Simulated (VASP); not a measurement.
## Single-point calculation, with input and output: MgF₂ (part 1 of 2)

- system: MgF₂ (P1, 3 atoms in the cell)
- method: DFT, PBEsol, plane waves, PAW (VASP 6.6.1)

The structure was built on a prototype by a generator. It belongs to a series of runs on one base structure; here: strained and displaced.

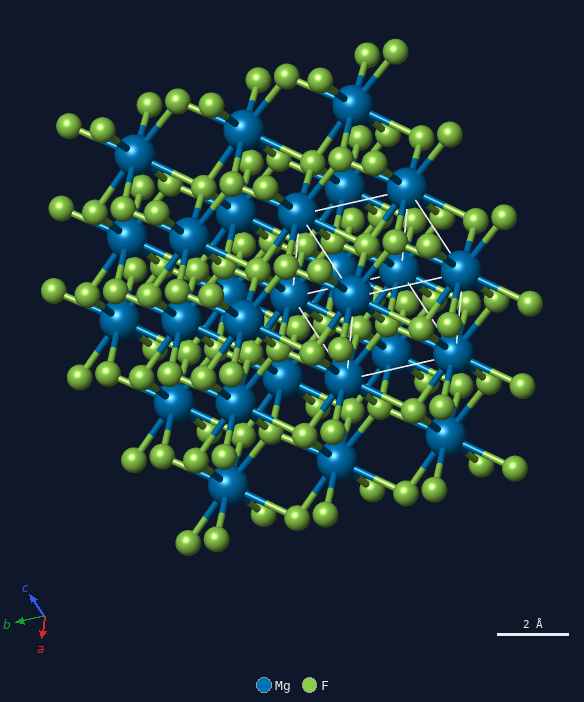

The input geometry (ball-and-stick view of the cell of the calculation, set on other vectors, repeated 3 × 2 × 3, seen at an oblique angle; bonded neighbours outside the cell are drawn too).

### INCAR
```
ENCUT = 520.000000
SIGMA = 0.020000
EDIFF = 1.00e-07
GGA = PS
PREC = Accurate
IBRION = -1
ISIF = 2
ISMEAR = -1
NBANDS = 15
NELM = 120
NSW = 0
LASPH = .TRUE.
LCHARG = .TRUE.
LELF = .TRUE.
LWAVE = .FALSE.
LREAL = .FALSE.
```

### KPOINTS
```
KPOINTS created by Atomic Simulation Environment
0
Gamma
8 8 8
0 0 0
```

### POSCAR
```
Mg F
 1.0000000000000000
    -0.0466000000000000    2.4209999999999998    2.4152000000000000
     2.5102000000000002   -0.0762000000000000    2.4447999999999999
     2.4605999999999999    2.4011000000000000   -0.0267000000000000
 Mg  F
   1   2
Cartesian
  2.4865297200000005  0.0684255800000000  2.4030646199999999
  1.2345335399999999  1.1508757199999999  1.2754297800000001
  3.6960399400000004  3.6411907700000001  3.5771307100000000
```

Launch command:
```bash
mpirun -np 1 vasp_std
```

### OSZICAR
```
N       E                     dE             d eps       ncg     rms          rms(c)
DAV:   1     0.577709645571E+02    0.57771E+02   -0.90738E+03  8767   0.998E+02
DAV:   2    -0.149673905715E+02   -0.72738E+02   -0.68708E+02 10071   0.226E+02
DAV:   3    -0.169388500628E+02   -0.19715E+01   -0.19685E+01  9494   0.344E+01
DAV:   4    -0.169455862949E+02   -0.67362E-02   -0.67361E-02  9865   0.233E+00
DAV:   5    -0.169456136573E+02   -0.27362E-04   -0.27362E-04  9585   0.143E-01    0.640E+00
DAV:   6    -0.157889686420E+02    0.11566E+01   -0.25707E+00  9207   0.153E+01    0.202E+00
DAV:   7    -0.157692980563E+02    0.19671E-01   -0.37584E-02  9004   0.164E+00    0.129E+00
DAV:   8    -0.157671382828E+02    0.21598E-02   -0.23362E-02  8794   0.183E+00    0.181E-01
DAV:   9    -0.157672149768E+02   -0.76694E-04   -0.18644E-03 10341   0.404E-01    0.751E-02
DAV:  10    -0.157673456872E+02   -0.13071E-03   -0.24193E-04  8941   0.164E-01    0.749E-03
DAV:  11    -0.157673492594E+02   -0.35721E-05   -0.96124E-06 10019   0.289E-02    0.438E-03
DAV:  12    -0.157673504605E+02   -0.12012E-05   -0.28525E-06  8836   0.150E-02    0.332E-03
DAV:  13    -0.157673502630E+02    0.19753E-06   -0.57302E-07 10222   0.763E-03    0.104E-03
DAV:  14    -0.157673502649E+02   -0.19349E-08   -0.42406E-08  5552   0.218E-03
   1 F= -.15767350E+02 E0= -.15767350E+02  d E =-.274957E-10
```

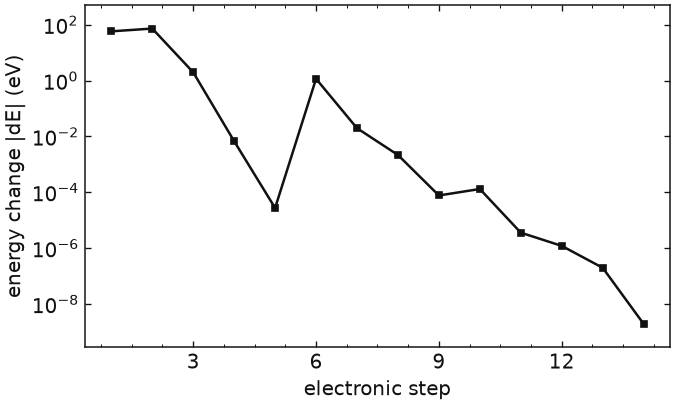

Convergence of the self-consistent field: energy change |dE| against the electronic step. It takes 14 electronic steps. The density is held fixed in the first few steps, and dE rises again when its update begins.

### Parts of OUTCAR
```
k-points           NKPTS =    260   k-points in BZ     NKDIM =    260   number of bands    NBANDS=     15

   NELECT =      16.0000    total number of electrons

   dimension x,y,z NGX =    28 NGY =   28 NGZ =   28
   dimension x,y,z NGXF=    56 NGYF=   56 NGZF=   56

  energy-cutoff  :      520.00
  volume of cell :       30.01
      direct lattice vectors                 reciprocal lattice vectors
    -0.046600000  2.421000000  2.415200000    -0.195543874  0.202692358  0.207092355
     2.510200000 -0.076200000  2.444800000     0.195397343 -0.197990504  0.202236058
     2.460600000  2.401100000 -0.026700000     0.203365539  0.205820217 -0.202390656

 k-points in reciprocal lattice and weights: KPOINTS created by Atomic Simulation Env
   0.00000000  0.00000000  0.00000000       0.002
   0.12500000  0.00000000 -0.00000000       0.004
   0.25000000  0.00000000 -0.00000000       0.004
   0.37500000  0.00000000 -0.00000000       0.004
   0.50000000  0.00000000 -0.00000000       0.002
   0.00000000  0.12500000  0.00000000       0.004
   0.12500000  0.12500000  0.00000000       0.004
   0.25000000  0.12500000 -0.00000000       0.004
   0.37500000  0.12500000 -0.00000000       0.004
   0.50000000  0.12500000 -0.00000000       0.004
  -0.37500000  0.12500000  0.00000000       0.004
  -0.25000000  0.12500000  0.00000000       0.004
  -0.12500000  0.12500000  0.00000000       0.004
   0.00000000  0.25000000  0.00000000       0.004
   0.12500000  0.25000000  0.00000000       0.004
   0.25000000  0.25000000  0.00000000       0.004
   0.37500000  0.25000000 -0.00000000       0.004
   0.50000000  0.25000000 -0.00000000       0.004
  -0.37500000  0.25000000  0.00000000       0.004
  -0.25000000  0.25000000  0.00000000       0.004
  -0.12500000  0.25000000  0.00000000       0.004
  -0.00000000  0.37500000  0.00000000       0.004
   0.12500000  0.37500000  0.00000000       0.004
   0.25000000  0.37500000  0.00000000       0.004
   0.37500000  0.37500000  0.00000000       0.004
   0.50000000  0.37500000  0.00000000       0.004
  -0.37500000  0.37500000  0.00000000       0.004
  -0.25000000  0.37500000  0.00000000       0.004
  -0.12500000  0.37500000  0.00000000       0.004
   0.00000000  0.50000000  0.00000000       0.002
   0.12500000  0.50000000  0.00000000       0.004
   0.25000000  0.50000000  0.00000000       0.004
   0.37500000  0.50000000  0.00000000       0.004
   0.50000000  0.50000000  0.00000000       0.002
   0.00000000  0.00000000  0.12500000       0.004
   0.12500000 -0.00000000  0.12500000       0.004
   0.25000000  0.00000000  0.12500000       0.004
   0.37500000  0.00000000  0.12500000       0.004
   0.50000000 -0.00000000  0.12500000       0.004
  -0.37500000 -0.00000000  0.12500000       0.004
  -0.25000000  0.00000000  0.12500000       0.004
  -0.12500000  0.00000000  0.12500000       0.004
  -0.00000000  0.12500000  0.12500000       0.004
   0.12500000  0.12500000  0.12500000       0.004
   0.25000000  0.12500000  0.12500000       0.004
   0.37500000  0.12500000  0.12500000       0.004
   0.50000000  0.12500000  0.12500000       0.004
  -0.37500000  0.12500000  0.12500000       0.004
  -0.25000000  0.12500000  0.12500000       0.004
  -0.12500000  0.12500000  0.12500000       0.004
   0.00000000  0.25000000  0.12500000       0.004
   0.12500000  0.25000000  0.12500000       0.004
   0.25000000  0.25000000  0.12500000       0.004
   0.37500000  0.25000000  0.12500000       0.004
   0.50000000  0.25000000  0.12500000       0.004
  -0.37500000  0.25000000  0.12500000       0.004
  -0.25000000  0.25000000  0.12500000       0.004
  -0.12500000  0.25000000  0.12500000       0.004
   0.00000000  0.37500000  0.12500000       0.004
   0.12500000  0.37500000  0.12500000       0.004
   0.25000000  0.37500000  0.12500000       0.004
   0.37500000  0.37500000  0.12500000       0.004
   0.50000000  0.37500000  0.12500000       0.004
  -0.37500000  0.37500000  0.12500000       0.004
  -0.25000000  0.37500000  0.12500000       0.004
  -0.12500000  0.37500000  0.12500000       0.004
  -0.00000000  0.50000000  0.12500000       0.004
   0.12500000  0.50000000  0.12500000       0.004
   0.25000000  0.50000000  0.12500000       0.004
   0.37500000  0.50000000  0.12500000       0.004
   0.50000000  0.50000000  0.12500000       0.004
  -0.37500000  0.50000000  0.12500000       0.004
  -0.25000000  0.50000000  0.12500000       0.004
  -0.12500000  0.50000000  0.12500000       0.004
   0.00000000 -0.37500000  0.12500000       0.004
   0.12500000 -0.37500000  0.12500000       0.004
   0.25000000 -0.37500000  0.12500000       0.004
   0.37500000 -0.37500000  0.12500000       0.004
   0.50000000 -0.37500000  0.12500000       0.004
  -0.37500000 -0.37500000  0.12500000       0.004
  -0.25000000 -0.37500000  0.12500000       0.004
  -0.12500000 -0.37500000  0.12500000       0.004
   0.00000000 -0.25000000  0.12500000       0.004
   0.12500000 -0.25000000  0.12500000       0.004
   0.25000000 -0.25000000  0.12500000       0.004
   0.37500000 -0.25000000  0.12500000       0.004
   0.50000000 -0.25000000  0.12500000       0.004
  -0.37500000 -0.25000000  0.12500000       0.004
  -0.25000000 -0.25000000  0.12500000       0.004
  -0.12500000 -0.25000000  0.12500000       0.004
  -0.00000000 -0.12500000  0.12500000       0.004
   0.12500000 -0.12500000  0.12500000       0.004
   0.25000000 -0.12500000  0.12500000       0.004
   0.37500000 -0.12500000  0.12500000       0.004
   0.50000000 -0.12500000  0.12500000       0.004
  -0.37500000 -0.12500000  0.12500000       0.004
  -0.25000000 -0.12500000  0.12500000       0.004
  -0.12500000 -0.12500000  0.12500000       0.004
   0.00000000  0.00000000  0.25000000       0.004
   0.12500000 -0.00000000  0.25000000       0.004
   0.25000000 -0.00000000  0.25000000       0.004
   0.37500000  0.00000000  0.25000000       0.004
   0.50000000  0.00000000  0.25000000       0.004
  -0.37500000  0.00000000  0.25000000       0.004
  -0.25000000  0.00000000  0.25000000       0.004
  -0.12500000  0.00000000  0.25000000       0.004
   0.00000000  0.12500000  0.25000000       0.004
   0.12500000  0.12500000  0.25000000       0.004
   0.25000000  0.12500000  0.25000000       0.004
   0.37500000  0.12500000  0.25000000       0.004
   0.50000000  0.12500000  0.25000000       0.004
  -0.37500000  0.12500000  0.25000000       0.004
  -0.25000000  0.12500000  0.25000000       0.004
  -0.12500000  0.12500000  0.25000000       0.004
  -0.00000000  0.25000000  0.25000000       0.004
   0.12500000  0.25000000  0.25000000       0.004
   0.25000000  0.25000000  0.25000000       0.004
   0.37500000  0.25000000  0.25000000       0.004
   0.50000000  0.25000000  0.25000000       0.004
  -0.37500000  0.25000000  0.25000000       0.004
  -0.25000000  0.25000000  0.25000000       0.004
  -0.12500000  0.25000000  0.25000000       0.004
  -0.00000000  0.37500000  0.25000000       0.004
   0.12500000  0.37500000  0.25000000       0.004
   0.25000000  0.37500000  0.25000000       0.004
   0.37500000  0.37500000  0.25000000       0.004
   0.50000000  0.37500000  0.25000000       0.004
  -0.37500000  0.37500000  0.25000000       0.004
  -0.25000000  0.37500000  0.25000000       0.004
  -0.12500000  0.37500000  0.25000000       0.004
   0.00000000  0.50000000  0.25000000       0.004
   0.12500000  0.50000000  0.25000000       0.004
   0.25000000  0.50000000  0.25000000       0.004
   0.37500000  0.50000000  0.25000000       0.004
   0.50000000  0.50000000  0.25000000       0.004
  -0.37500000  0.50000000  0.25000000       0.004
  -0.25000000  0.50000000  0.25000000       0.004
  -0.12500000  0.50000000  0.25000000       0.004
  -0.00000000 -0.37500000  0.25000000       0.004
   0.12500000 -0.37500000  0.25000000       0.004
   0.25000000 -0.37500000  0.25000000       0.004
   0.37500000 -0.37500000  0.25000000       0.004
   0.50000000 -0.37500000  0.25000000       0.004
  -0.37500000 -0.37500000  0.25000000       0.004
  -0.25000000 -0.37500000  0.25000000       0.004
  -0.12500000 -0.37500000  0.25000000       0.004
  -0.00000000 -0.25000000  0.25000000       0.004
   0.12500000 -0.25000000  0.25000000       0.004
   0.25000000 -0.25000000  0.25000000       0.004
   0.37500000 -0.25000000  0.25000000       0.004
   0.50000000 -0.25000000  0.25000000       0.004
  -0.37500000 -0.25000000  0.25000000       0.004
  -0.25000000 -0.25000000  0.25000000       0.004
  -0.12500000 -0.25000000  0.25000000       0.004
  -0.00000000 -0.12500000  0.25000000       0.004
   0.12500000 -0.12500000  0.25000000       0.004
   0.25000000 -0.12500000  0.25000000       0.004
   0.37500000 -0.12500000  0.25000000       0.004
   0.50000000 -0.12500000  0.25000000       0.004
  -0.37500000 -0.12500000  0.25000000       0.004
  -0.25000000 -0.12500000  0.25000000       0.004
  -0.12500000 -0.12500000  0.25000000       0.004
   0.00000000 -0.00000000  0.37500000       0.004
   0.12500000 -0.00000000  0.37500000       0.004
   0.25000000 -0.00000000  0.37500000       0.004
   0.37500000  0.00000000  0.37500000       0.004
   0.50000000 -0.00000000  0.37500000       0.004
  -0.37500000  0.00000000  0.37500000       0.004
  -0.25000000  0.00000000  0.37500000       0.004
  -0.12500000 -0.00000000  0.37500000       0.004
   0.00000000  0.12500000  0.37500000       0.004
   0.12500000  0.12500000  0.37500000       0.004
   0.25000000  0.12500000  0.37500000       0.004
   0.37500000  0.12500000  0.37500000       0.004
   0.50000000  0.12500000  0.37500000       0.004
  -0.37500000  0.12500000  0.37500000       0.004
  -0.25000000  0.12500000  0.37500000       0.004
  -0.12500000  0.12500000  0.37500000       0.004
   0.00000000  0.25000000  0.37500000       0.004
   0.12500000  0.25000000  0.37500000       0.004
```

Cost: the PBEsol single point behind this (3 atoms in its input) took 2.3 min on one MPI rank of Intel Xeon Platinum 8488C. The host was shared with other jobs.
